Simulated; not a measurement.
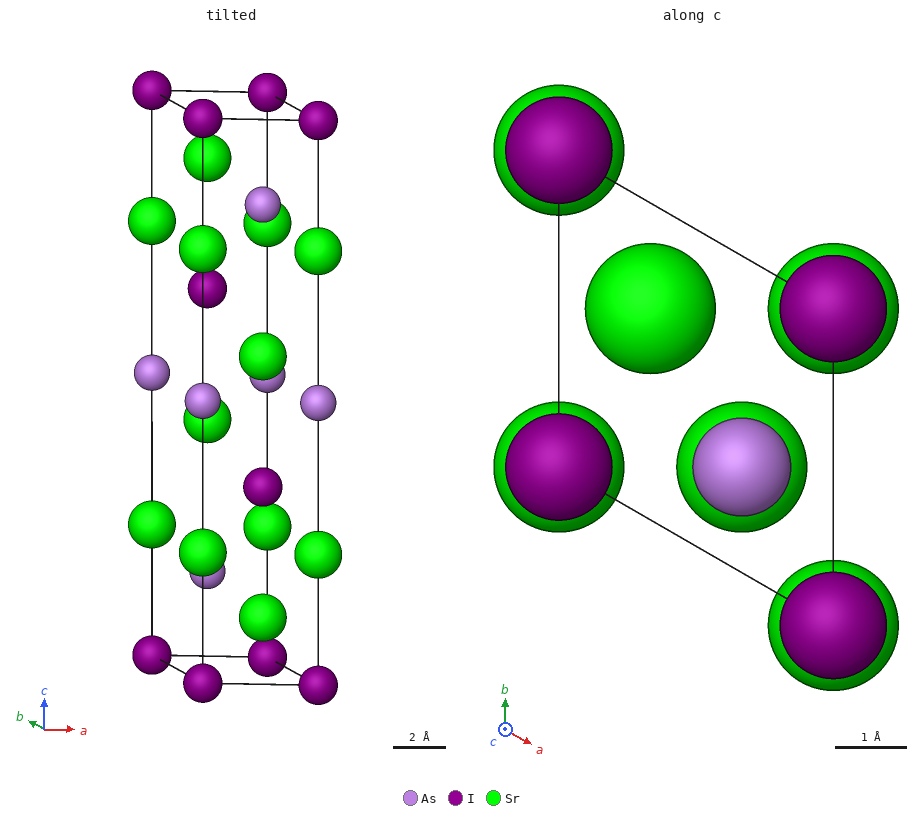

The image is a spheres-only drawing of a crystal, viewed slightly off an axis and along the c axis. The conventional unit cell is drawn as a box. Cell: a = 4.51 Å, b = 4.51 Å, c = 22.88 Å, α = 90.00°, β = 90.00°, γ = 120.00°.

About the cell: it is a generated cell, made by putting these elements into a known structure type (the compound may or may not exist in this form), and it is unrelaxed. It was run through an electronic-structure code as a DFT input.

Q: What structure is drawn here?

A: The solid is Sr2AsI. It is rhombohedral (trigonal R), space group R-3m (No. 166). There are 12 atoms in the cell: 6 Sr, 3 As, 3 I. Each As atom has six Sr in a distorted octahedral arrangement at about 3.0 Å around it. Each I atom has six Sr in a distorted octahedral arrangement at about 3.5 Å around it. Sr is linked to three As and three I in a distorted octahedral arrangement (about 3.0 Å to As, 3.5 Å to I).

Method used: DFT, PAW plane waves, r2SCAN, spin-orbit. It ran with 500 eV cutoff, k-points about 0.28 Å⁻¹ apart, cold smearing of 0.058 eV, no moments seeded, so the run stays non-magnetic, spinor wavefunctions.

Q: Metal or not?

A: A semiconductor at this level, with a gap of 1.82 eV on the k-mesh.

Q: Predict the Bader charges.

A: Sr +1.43 e; As -2.00 e; I -0.85 e.

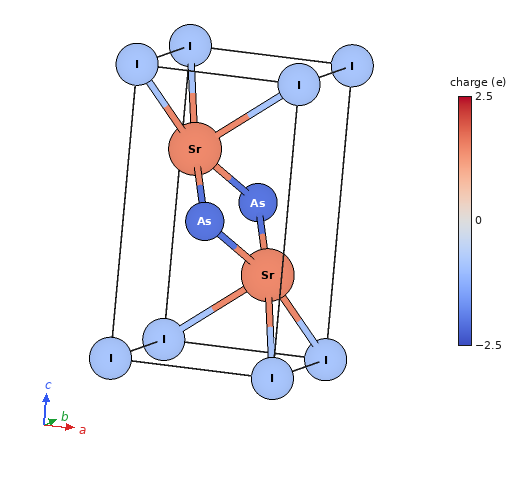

The atoms coloured by those charges. The run's cell of 4 atoms is drawn, so axes and origin can differ from the first picture.

Q: Has the structure come to rest?

A: No. The largest force is 0.59 eV/Å, on Sr. The pressure is 3.2 GPa, so the cell would expand.

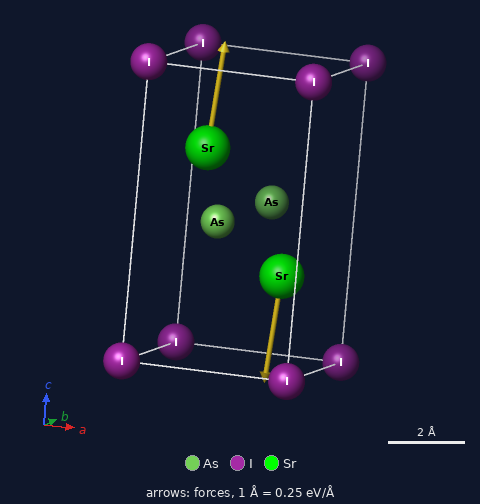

The forces as arrows. The run's cell of 4 atoms is drawn, so axes and origin can differ from the first picture.

Timing: the run behind this (4 atoms in its input) took 2.7 min of wall time on 2 threads of Arm Neoverse V1, with a peak memory of 1.5 GiB. Launch command: `dft run input.yaml --threads 2 --pin off --max-ram 5120MiB --backend cpu --events-out ev --progress --plain --runs-dir out`. The host was shared, and the program was a development build.
